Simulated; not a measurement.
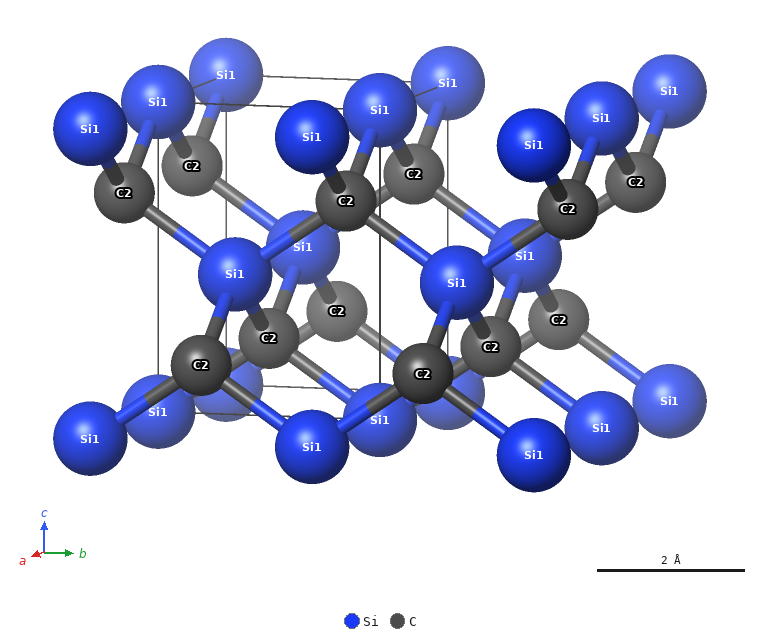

The structure (ball-and-stick view of the cell 2 times as large as that of the calculation, set on its symmetry axes, repeated 2 × 2 × 1, seen slightly off an axis; atoms are numbered from 1 in the order of the input). Near neighbours in the crystal (not all of them lie inside the picture): Si has 4 C at 1.91 Å; C has 4 Si at 1.91 Å.

# Run report: SiC, GW calculation

SiC (I-4m2, 2 atoms in the cell), computed with G0W0 on PBE, plane waves, PAW, no spin polarisation.

The structure was built on a prototype by a generator. The geometry comes from this level: r2SCAN (a point of a series of strains). It belongs to a series of runs on one base structure; here: epitaxial_xy strain +3.0%. Figures and captions count atoms from 1; the log counts them from 0 in places.

### The program's output
```
Engine: dft, aarch64-unknown-linux-gnu
Pseudopotentials: kind: paw
Pseudopotential: Si, paw, valence charge 4, recommended cutoff 420 eV (normal), Si.paw
Pseudopotential: C, paw, valence charge 4, recommended cutoff 420 eV (normal), C.paw
Functional definition: PBE
  parameter kappa = 0.804
  parameter beta = 0.06672455060314922
  exchange = pbe_x(kappa = kappa, mu = beta*pi^2/3)
  correlation = pbe_c(beta = beta)
Crystal: 2 atoms, lattice volume = 21.485 Å³
Basis set: ecut = 420 eV, 411 PW (Γ)
Bands: 8, of which v1, the nominal top of the filled ones, is band 4 counted from 1 (3 counted from 0)
Symmetry: 8 space group operations
Space group: I-4m2 (ITA 119), of the structure as read, at distance tolerance 2.8e-5 Å
k-points: 30 of 216 (time reversal used)
Non-local potential: Si, projectors of the file, l = 0: 2, l = 1: 2, l = 2: 2
Non-local potential: C, projectors of the file, l = 0: 2, l = 1: 2, l = 2: 1
PAW form: soft (Blöchl's): semilocal exchange-correlation on the pseudo side does not see the compensation charge
PAW one-centre angular grid: Si, 110 points (default); XC on 64 Gauss nodes
PAW one-centre angular grid: C, 110 points (default); XC on 64 Gauss nodes
Initial density: superposition of atomic densities (neutral atoms: chi_scale 0, normalization atom), corrected by the library's trained network
Initial wavefunctions: pseudopotential atomic-orbital guess
Functional: x = pbe(κ = 0.804, μ = 0.2195149727645171), c = pbe(β = 0.06672455060314922)
SCF iter   1: F=—  HF=-887.116369 eV  |F-HF|=—  |Δ(HF+E_count)|=         —  Δρ=2.17e-3  dr2=1.02e-3  ethr=1.77e-3  ⟨swp⟩=4.6  Hψ=1693  notcnv=0  defer=51
preconditioner: auto → none  [insulator: Δε(μ)=0.882 eV  Ē_g=13.679 eV  n_scr=0 (ndim 8)  ℏωp=22.7 eV  f_vac=0.000  ε∞_Penn≈3.7]
SCF iter   2: F=—  HF=-887.116318 eV  |F-HF|=—  |Δ(HF+E_count)|=   5.16e-5  Δρ=8.55e-4  dr2=1.06e-4  ethr=1.27e-5  ⟨swp⟩=2.6  Hψ=638  notcnv=0  defer=60
SCF iter   3: F=—  HF=-887.116321 eV  |F-HF|=—  |Δ(HF+E_count)|=   2.87e-6  Δρ=3.65e-4  dr2=8.42e-6  ethr=1.32e-6  ⟨swp⟩=2.5  Hψ=356  notcnv=0  defer=43
SCF iter   4: F=—  HF=-887.116345 eV  |F-HF|=—  |Δ(HF+E_count)|=   2.43e-5  Δρ=4.81e-5  dr2=3.32e-7  ethr=1.05e-7  ⟨swp⟩=2.2  Hψ=355  notcnv=0  defer=7
iter 5 did not close the SCF: its close was put off for the readings that it lacked (scf_convergence_deferred on its scf_iter line)
SCF iter   5: F=-887.116345 eV  HF=-887.116345 eV  |F-HF|=3.72e-9  |Δ(HF+E_count)|=   3.66e-7  Δρ=5.67e-6  dr2=7.63e-9  ethr=4.15e-9  ⟨swp⟩=2.0  Hψ=360  notcnv=0  defer=13
SCF iter   6: F=-887.116345 eV  HF=-887.116345 eV  |F-HF|=2.21e-10  |Δ(HF+E_count)|=  3.30e-10  Δρ=1.34e-6  dr2=4.40e-10  ethr=9.54e-11  ⟨swp⟩=3.0  Hψ=1197  notcnv=0
SCF 1 converged in 6 iterations: F = -887.116345 eV  dr2 = 4.40e-10
  greatest PAW one-centre occupation: 0.640 electrons in one spin orbital (limit 2), on the C atom at site 1 (counted from 0), in its partial waves of l = 0
```

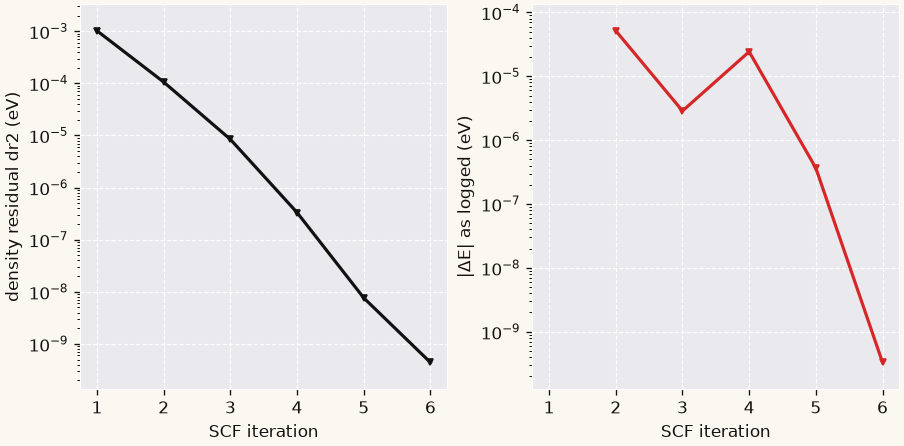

Convergence of the self-consistent field: density residual dr2 and size of the energy change against the SCF iteration. The residual falls at every step.

```
NSCF: frozen V_eff on 30 k-points
G₀W₀ screening: q 1/30
G₀W₀ screening: q 2/30 (q-point 6)
G₀W₀ screening: q 3/30 (q-point 7)
G₀W₀ screening: q 4/30 (q-point 8)
G₀W₀ screening: q 5/30 (q-point 11)
G₀W₀ screening: q 6/30 (q-point 20)
G₀W₀ screening: q 7/30 (q-point 2)
G₀W₀ screening: q 8/30 (q-point 3)
G₀W₀ screening: q 9/30
G₀W₀ screening: q 10/30 (q-point 12)
G₀W₀ screening: q 11/30 (q-point 16)
G₀W₀ screening: q 12/30 (q-point 17)
G₀W₀ screening: q 13/30 (q-point 18)
G₀W₀ screening: q 14/30 (q-point 19)
G₀W₀ screening: q 15/30 (q-point 21)
G₀W₀ screening: q 16/30 (q-point 22)
G₀W₀ screening: q 17/30 (q-point 24)
G₀W₀ screening: q 18/30 (q-point 28)
G₀W₀ screening: q 19/30 (q-point 4)
G₀W₀ screening: q 20/30 (q-point 5)
G₀W₀ screening: q 21/30 (q-point 10)
G₀W₀ screening: q 22/30 (q-point 15)
G₀W₀ screening: q 23/30
G₀W₀ screening: q 24/30 (q-point 25)
G₀W₀ screening: q 25/30 (q-point 27)
G₀W₀ screening: q 26/30 (q-point 29)
G₀W₀ screening: q 27/30 (q-point 13)
G₀W₀ screening: q 28/30 (q-point 14)
G₀W₀ screening: q 29/30 (q-point 26)
G₀W₀ screening: q 30/30
G₀W₀ self-energy: k 1/15
G₀W₀ self-energy: k 2/15
G₀W₀ self-energy: k 3/15
G₀W₀ self-energy: k 4/15
G₀W₀ self-energy: k 5/15
G₀W₀ self-energy: k 6/15
G₀W₀ self-energy: k 7/15
G₀W₀ self-energy: k 8/15
G₀W₀ self-energy: k 9/15
G₀W₀ self-energy: k 10/15
G₀W₀ self-energy: k 11/15
G₀W₀ self-energy: k 12/15
G₀W₀ self-energy: k 13/15
G₀W₀ self-energy: k 14/15
G₀W₀ self-energy: k 15/15
NSCF: frozen V_eff on 1 k-points
NSCF: frozen V_eff on 1 k-points
NSCF: frozen V_eff on 1 k-points
SCF converged after 6 iterations
Free energy (F): -887.116345 eV
Harris-Foulkes:  -887.116345 eV  (|F-HF|=2.21e-10)
Internal energy: -887.116345 eV  (E = F + TS)
E sigma→0 (E₀):  -887.116345 eV
Fermi energy:    9.236040 eV
--- Per-component energies (eV) ---
  E_band       = 25.846477
  E_kinetic    = 133.741169
  E_local      = -106.530408  (includes V_loc(G=0)·N_el)
  E_nonlocal   = 51.358759
  E_hartree    = 32.398063
  E_xc         = -104.821586
  E_vxc        = -108.483326  (∫ρ·V_xc dr)
  E_paw        = -611.917999  (= ΣΔE_a)
  E_vpaw       = -9.035675  (= ΣTr[D̂ρ^β])
  E_aug_tail   = 0.000012  (compensation charges beyond the density's cutoff)
  E_ewald      = -281.344355
  E_smearing   = -0.000000  (= −TS)
  E_closure    = -0.000000  (closes the sum)
  Σ components = -887.116345   (vs F -887.116345, Δ=0.00e0)
--- Band table (eV; the first three rows and the last of 30) ---
  k-point 0: bands = ["-6.0909", "8.9269", "8.9269", "9.2360", "14.7846", "15.9833", "16.1299", "16.1299"]
  k-point 1: bands = ["-5.5668", "6.6785", "8.5443", "8.8607", "14.9743", "16.5404", "16.5450", "17.1074"]
  k-point 2: bands = ["-4.0877", "2.9669", "7.9467", "8.4286", "14.2498", "16.1683", "16.8532", "18.7003"]
  k-point 29: bands = ["-0.9977", "1.7449", "5.5741", "5.5741", "10.1369", "12.6497", "22.4702", "22.4702"]
--- G₀W₀: contour deformation, 7 samples at zero and on the imaginary axis and 2 off it, 216 q-points, 89 empty bands' worth ---
  eigenvalues of the whole cell's RPA ε∞ on this k-mesh (on a slab, of 1 + 4πα/V) = 7.1645, 7.3267, 7.3267; static W/v taken at q = 0 is 0.137511
  bands read: the sum over 93 bands ends inside a degenerate multiplet in 1 slot, whose members it reads at an even weight; the widest, k=25: bands 93 to 94 (counted from 1) at 1/2 each
  gw.qp_kpoints: band_edges: 15 of 30 stored k-points solved, in 1 pass; an edge of the gap read off the rows below is read off those points alone
    valence top: of the k-points left out ik 7 came nearest to being solved in a further pass, in band 4 (counted from 1, as in the quasiparticle table): it holds the edge there only if its correction is more favourable than any solved in that band by at least 1.200 eV; those differ by 0.232 eV
    conduction bottom: of the k-points left out ik 10 came nearest to being solved in a further pass, in band 5 (counted from 1, as in the quasiparticle table): it holds the edge there only if its correction is more favourable than any solved in that band by at least 1.776 eV; those differ by 0.361 eV
    ik  band        ε_KS         Σx   Σc(E_QP)       V_xc       Z   E_QP_lin       E_QP  E_QP is
     0     3      8.9269   -18.1937     1.9615   -15.6267  0.7868     8.3189     8.3215  root
     0     4      9.2360   -18.0726     1.9357   -15.5462  0.7863     8.6429     8.6453  root
     0     5     14.7846    -9.7552    -5.2004   -15.4408  0.7810    15.2722    15.2698  root
     0     6     15.9833    -7.9899    -5.1782   -13.7245  0.7935    16.5427    16.5397  root
     1     3      8.5443   -18.2077     2.0567   -15.5171  0.7856     7.9075     7.9104  root
     1     4      8.8607   -18.1355     2.0125   -15.5060  0.7856     8.2410     8.2438  root
     1     5     14.9743    -8.8739    -5.0868   -14.4527  0.7908    15.4686    15.4663  root
     1     6     16.5404    -7.6949    -5.3527   -13.6133  0.7896    17.1093    17.1060  root
     2     3      7.9467   -18.3465     2.2484   -15.4192  0.7827     7.2641     7.2679  root
     2     4      8.4286   -18.2884     2.1564   -15.4801  0.7837     7.7734     7.7767  root
     2     5     14.2498    -8.9217    -4.8672   -14.2635  0.7983    14.7262    14.7244  root
     2     6     16.1683    -6.9022    -5.2232   -12.6344  0.7950    16.6797    16.6773  root
     3     3      7.7019   -18.4304     2.3337   -15.4002  0.7813     7.0012     7.0054  root
     3     4      8.2566   -18.3799     2.2224   -15.4918  0.7827     7.5872     7.5908  root
     3     5     13.9479    -9.0054    -4.7929   -14.2665  0.8002    14.4179    14.4161  root
     3     6     15.7477    -6.6986    -5.0957   -12.2754  0.7993    16.2307    16.2286  root
     4     3      7.9369   -18.0963     2.2232   -15.1885  0.7831     7.2484     7.2522  root
     4     4      8.1515   -18.0009     2.2146   -15.1102  0.7826     7.4716     7.4753  root
     4     5     14.4136    -7.6013    -4.8546   -12.8645  0.8020    14.8237    14.8222  root
     4     6     16.0521    -8.8664    -5.3934   -14.8547  0.7799    16.6504    16.6470  root
     8     3      6.5318   -17.8899     2.5696   -14.5557  0.7753     5.7612     5.7672  root
     8     4      8.7535   -18.2979     2.0404   -15.6362  0.7852     8.1295     8.1323  root
     8     5     15.8544    -7.9688    -5.2089   -13.7227  0.7887    16.4023    16.3994  root
     8     6     16.0993    -8.3115    -5.3878   -14.2093  0.7836    16.6117    16.6093  root
     9     3      6.5802   -18.2506     2.6715   -14.7979  0.7742     5.7927     5.7990  root
     9     4      6.6934   -18.2373     2.6989   -14.7639  0.7730     5.9122     5.9189  root
     9     5     11.7126    -7.0090    -4.2978   -11.5633  0.8128    11.9694    11.9690  root
     9     6     14.3227    -7.1807    -4.6796   -12.2797  0.8129    14.7435    14.7422  root
    12     3      6.0564   -18.3353     2.8469   -14.6770  0.7699     5.2373     5.2450  root
    12     4      6.1308   -18.3700     2.8921   -14.6749  0.7678     5.3198     5.3278  root
    12     5     10.5733    -7.0319    -4.0248   -11.2530  0.8154    10.7697    10.7694  root
    12     6     13.5033    -7.3409    -4.5050   -12.2264  0.8172    13.8848    13.8838  root
    13     3      7.7607   -18.0797     2.2633   -15.1225  0.7824     7.0627     7.0668  root
    13     4      7.7607   -18.0797     2.2633   -15.1225  0.7824     7.0627     7.0668  root
    13     5     14.2560    -7.8587    -4.7979   -13.0845  0.8032    14.6855    14.6839  root
    13     6     15.9444    -8.8789    -5.4181   -14.8818  0.7760    16.5322    16.5292  root
    14     3      6.8891   -17.8526     2.5291   -14.5738  0.7758     6.1335     6.1394  root
    14     4      8.4087   -18.3320     2.0969   -15.5939  0.7847     7.7645     7.7676  root
    14     5     15.4759    -8.0613    -5.1940   -13.8078  0.7908    16.0314    16.0285  root
    14     6     16.3643    -8.0575    -5.4707   -13.9899  0.7760    16.8280    16.8260  root
    16     3      6.6105   -18.3634     2.6518   -14.9555  0.7724     5.8483     5.8544  root
    16     4      7.0021   -18.2901     2.5110   -15.0361  0.7776     6.2538     6.2590  root
    16     5     13.4611    -7.3170    -4.6948   -12.4010  0.8049    13.8515    13.8503  root
    16     6     16.7124    -7.7880    -5.4292   -13.7510  0.7822    17.2491    17.2462  root
    22     3      4.8870   -17.9995     3.2356   -13.9273  0.7540     4.0416     4.0505  root
    22     4      4.8918   -17.4179     2.9541   -13.6411  0.7616     4.0600     4.0692  root
    22     5     13.0115    -7.5203    -4.4504   -12.3047  0.8024    13.3464    13.3456  root
    22     6     16.1029    -7.5653    -5.0898   -13.1782  0.7984    16.6285    16.6259  root
    25     3      6.1830   -18.2740     2.7785   -14.7018  0.7712     5.3821     5.3892  root
    25     4      6.1830   -18.2740     2.7785   -14.7018  0.7712     5.3821     5.3892  root
    25     5     11.5005    -7.2435    -4.2694   -11.7814  0.8125    11.7695    11.7690  root
    25     6     13.6892    -7.1063    -4.6261   -12.1367  0.8116    14.0948    14.0936  root
    27     3      4.7735   -17.9110     3.1547   -13.9257  0.7562     3.9340     3.9430  root
    27     4      5.9806   -18.3299     2.8417   -14.6855  0.7694     5.1703     5.1779  root
    27     5     11.4273    -7.1440    -4.2156   -11.6214  0.8121    11.6895    11.6891  root
    27     6     14.4866    -7.5555    -4.7967   -12.8106  0.8043    14.9467    14.9449  root
    29     3      5.5741   -18.3849     2.9804   -14.5827  0.7653     4.7438     4.7523  root
    29     4      5.5741   -18.3849     2.9804   -14.5827  0.7653     4.7438     4.7523  root
    29     5     10.1369    -7.0035    -3.9628   -11.1576  0.8153    10.3283    10.3281  root
    29     6     12.6497    -7.4212    -4.3931   -12.1726  0.8170    13.0089    13.0081  root
```

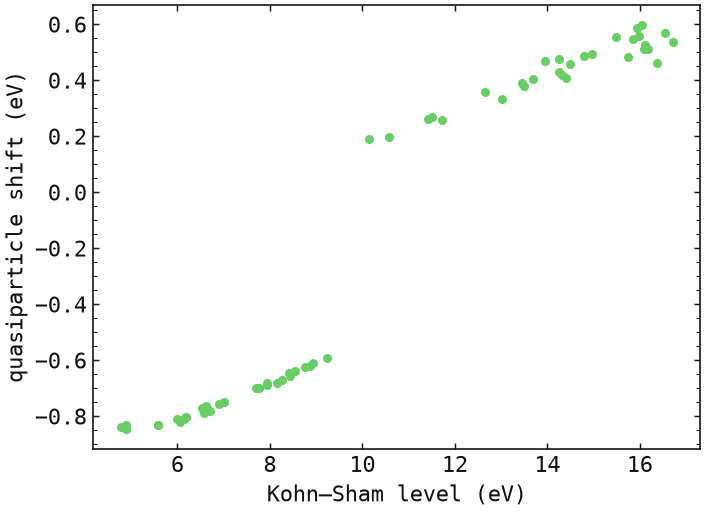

Quasiparticle corrections (linearised) against the Kohn–Sham levels, for the bands and k-points computed. On this mesh the gap goes from 0.90 to 1.68 eV.

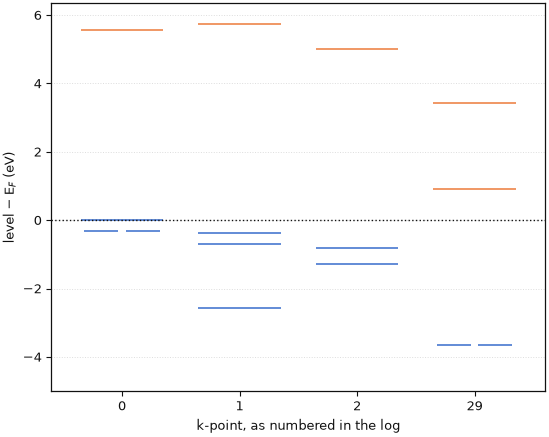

Kohn–Sham levels near the Fermi level (dotted) at the few k-points that the log prints; levels within 0.02 eV of each other stand side by side. Among these points the highest filled and lowest empty levels are 0.90 eV apart, which is the gap on the mesh.

This output came from the following input.

### The input
```yaml
crystal:
  lattice:
    - [0.0, 2.2433939153, 2.1344433457]
    - [2.2433939153, 0.0, 2.1344433457]
    - [2.2433939153, 2.2433939153, 0.0]
  atoms:
    - { symbol: Si, position: [0.0, 0.0, 0.0] }
    - { symbol: C, position: [0.25, 0.25, 0.25] }
kpoints:
  mp_grid: { grid: [6, 6, 6] }
hamiltonian:
  xc: pbe
scf:
  occupations: { method: fixed }
gw:
  n_empty_bands: 89
  ecut_chi: 150
  qp_bands: [v2, c2]
  qp_kpoints: band_edges
  screening: { model: contour_deformation }
```

### Results in brief

| quantity | value |
| --- | --- |
| outcome | converged |
| space group (tolerance 0.01 Å) | I-4m2 (119) |
| electrons treated | 8 |
| free energy | −887.1163 eV |
| Fermi energy | 9.236 eV |
| gap on the k-point mesh | 0.90 eV |
| quasiparticle gap on the mesh | 1.68 eV |
| hardware | 2 threads of an Arm (aarch64) CPU, shared host |
| wall time | 35 s (CPU time 66 s) |
| peak memory | 0.33 GiB |

### Remarks

The GW levels are not extrapolated in basis or mesh.
